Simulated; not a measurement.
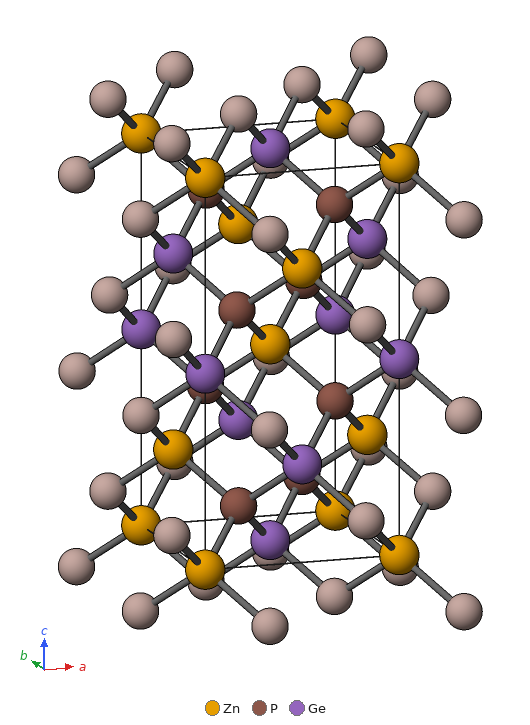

Ball-and-stick representation of a periodic structure, projected slightly off an axis. Lines trace the edges of the conventional unit cell. Outside the box, the atoms bonded to those within are drawn, in fainter colours.

ZnGeP2, chalcopyrite, space group I-42d (No. 122), a = 5.447 Å, b = 5.447 Å, c = 10.731 Å, α = 90.00°, β = 90.00°, γ = 90.00°. The structure comes from a structure type filled with these elements by a generator (whether the compound takes this form wasn't checked). Earlier steps of the study may have refined or changed the cell and positions. A calculation with the program used it as input.

This one geometry was computed with an electronic-structure code (DFT, plane waves, PAW) at five levels of theory: PBE with spin-orbit coupling, PBE0, r2SCAN, PBE and HSE06. It was relaxed beforehand with r2SCAN.

**Which level gives the highest pressure at this volume, and what does that say about its equilibrium volume?**

Highest: PBE with spin-orbit coupling (2.4 GPa) and PBE (2.4 GPa), which points to the largest equilibrium volume. Lowest, with the smallest volume: r2SCAN (0.0 GPa). Levels within 0.5 GPa of each other can't be told apart.

**How does the band gap change with the level of theory?**

PBE with spin-orbit coupling: a gap of 1.20 eV, indirect; PBE: a gap of 1.21 eV, indirect; r2SCAN: a gap of 1.43 eV, indirect; HSE06: a gap of 1.89 eV, indirect; PBE0: a gap of 2.54 eV, indirect.

**Collect the results in a table.**

| level | cutoff (eV) | k-mesh of the run's cell | gap (eV) | pressure (GPa) |
| --- | --- | --- | --- | --- |
| PBE with spin-orbit coupling | 420 | 6×6×6 | 1.20 | 2.4 |
| PBE0 | 420 | 4×4×4 | 2.54 | 0.6 |
| r2SCAN | 500 | 6×6×6 | 1.43 | 0.0 |
| PBE | 420 | 6×6×6 | 1.21 | 2.4 |
| HSE06 | 420 | 4×4×4 | 1.89 | 0.8 |

Gaps are taken on the k-mesh or band path of each run.
